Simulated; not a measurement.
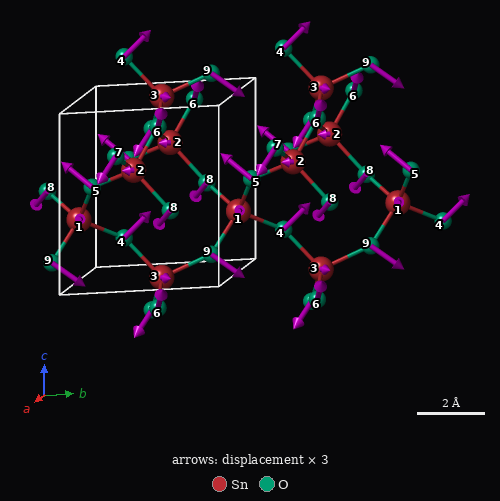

This is a relaxation of crystalline SnO2 (built on the quartz_152 type) (coarse preliminary run). The starting structure is drawn; purple arrows show the displacements (the part carried along by the change of the cell is left out), 3 times their true length.

Style: ball-and-stick. Shown: the cell of the calculation, repeated 1 × 2 × 1 with one cell outlined, slightly off an axis.

Case: quartz type (P3_121, No. 152).

These are results of DFT PBE, scalar-relativistic, plane waves, PAW, not measurements. (plane-wave cutoff 420 eV; k-point mesh 6 × 6 × 4; occupations gaussian; smearing width 0.1 eV; no spin polarisation; cell and atoms relaxed; force threshold 0.04 eV/Å; at most 70 steps)

Question: Atoms of which element are displaced furthest, and by how much?

Answer: Oxygen: up to 0.42 Å, against 0.13 Å for tin.

Question: Describe the change and its energy.

Answer: The largest moves relative to the cell, 0.42 Å, are those of O4, O5, O6, O7, O8 and O9. O5 goes roughly along [−2 −3 2]. Largest moves by element: O 0.42 Å, Sn 0.13 Å. Cell: a = b 5.041 → 5.467 Å (+8.4 %), c 5.546 → 6.369 Å (+14.8 %). Volume +35.0 %. Some distances before and after: Sn1–O5 1.648 → 1.976 Å, Sn1–O4 1.654 → 1.968 Å. Bond angles that change, for instance: Sn1–O4–Sn3 144.0° → 125.4°, O4–Sn1–O9 108.4° → 104.2°, O4–Sn1–O5 110.4° → 114.4°. The space group stays P3_121 (No. 152). After 9 accepted moves (12 points after the start) the energy has fallen by 22.760 eV per cell of the calculation. The largest force component goes from 7.8 to 0.0073 eV/Å. Pressure: 142.60 GPa at the start and 0.07 GPa at the end. The SCF was repeated 3 times at an unchanged geometry on a basis and grid sized afresh for the cell, which shifted the energy by 0.294 eV per cell of the calculation at most. Cost: 96 s on 1 thread of Intel(R) Xeon(R) 6975P-C (Granite Rapids), with other jobs on the host, peak memory 0.5 GiB.
